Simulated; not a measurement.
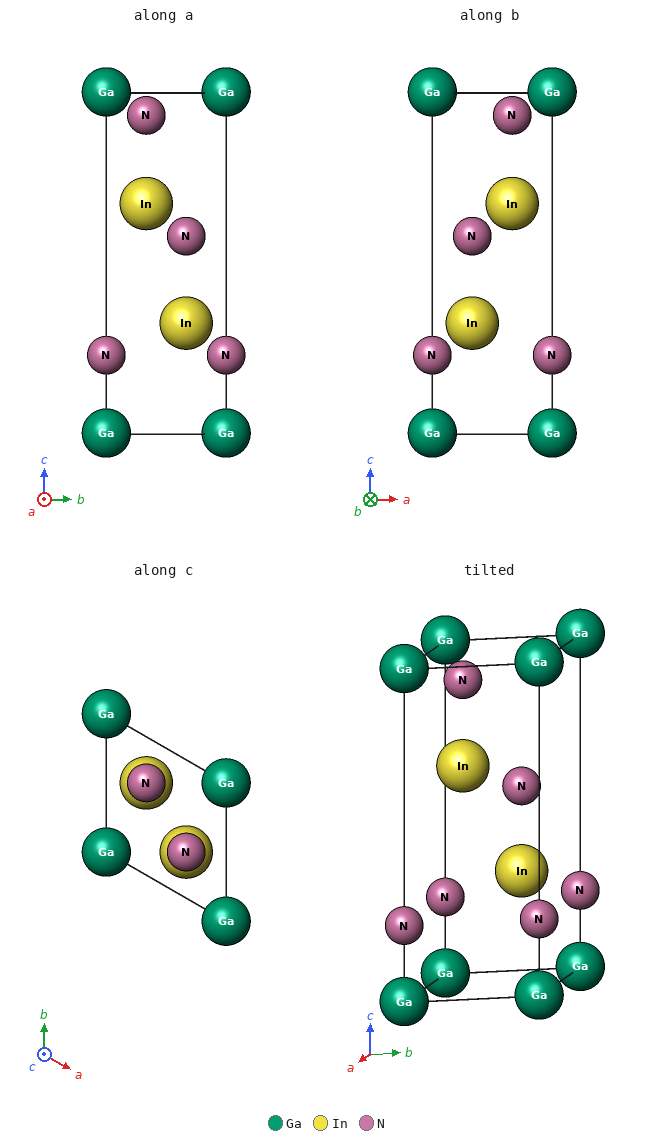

Spheres-only representation of a periodic structure, projected along the a axis, along the b axis, along the c axis and slightly off an axis. Lines trace the edges of the conventional unit cell.

Lattice parameters: a = 3.4154 Å, b = 3.4154 Å, c = 8.4225 Å, α = 90.000°, β = 90.000°, γ = 120.000°.

Put the structure into a CIF in P1 with every atom of the cell, with free fractional coordinates to two decimals.

Answer.
```cif
data_structure
_symmetry_space_group_name_H-M 'P 1'
_symmetry_Int_Tables_number 1
_cell_length_a 3.4154
_cell_length_b 3.4154
_cell_length_c 8.4225
_cell_angle_alpha 90.000
_cell_angle_beta 90.000
_cell_angle_gamma 120.000
_cell_volume 85.09
loop_
_atom_site_label
_atom_site_type_symbol
_atom_site_fract_x
_atom_site_fract_y
_atom_site_fract_z
_atom_site_occupancy
Ga1 Ga 0.00 0.00 0.00 1
In1 In 0.6667 0.3333 0.68 1
In2 In 0.3333 0.6667 0.33 1
N1 N 0.6667 0.3333 0.93 1
N2 N 0.3333 0.6667 0.58 1
N3 N 0.00 0.00 0.23 1
```

The starting point was a structure type filled with these elements by a generator (whether the compound takes this form wasn't checked). It is drawn as it came out of a relaxation with DFT, r2SCAN, plane waves, PAW.

Time and hardware: the r2SCAN relaxation behind this (6 atoms in its input) took 42 s of wall time on 4 threads of Arm Neoverse V2, with a peak memory of 0.66 GiB. The command was `dft run input.yaml --threads 4 --pin off --max-ram 6451MiB --backend cpu --events-out ev --progress --plain --runs-dir out`. The host was shared with other jobs. The program was a development build.
